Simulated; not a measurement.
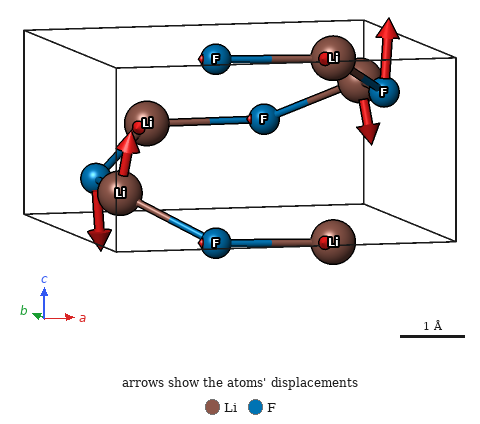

One vibrational mode of solid LiF (a generated structure) at the zone centre. Displacements are drawn as red arrows; their common scale and sign are arbitrary. Style: ball-and-stick. Shown: the cell of the calculation, slightly off an axis.

Level of theory: DFT PBE, scalar-relativistic, plane waves, PAW. Set-up: plane-wave cutoff 420 eV; k-point mesh 4 × 4 × 8; occupations fixed; no spin polarisation.

Frequencies are those without the non-analytic (LO–TO) term.

> Give the symmetry, activity and frequency of this mode.

This is the E mode (doubly degenerate; one member of the set is drawn) at 167 cm⁻¹, optical level 3 of 16, counted from below, infrared- and Raman-active by symmetry. It mainly bends the F–Li bonds; the kinetic energy is shared as F 81 %, Li 19 %. Its infrared intensity is 0.57 (D/Å)²/amu for the set.

Timing: the PBE phonon run behind this took 7.7 min of wall time on one thread of Arm Neoverse V1, with a peak memory of 0.96 GiB. The host was shared, so the time is rough. The program was a development build.
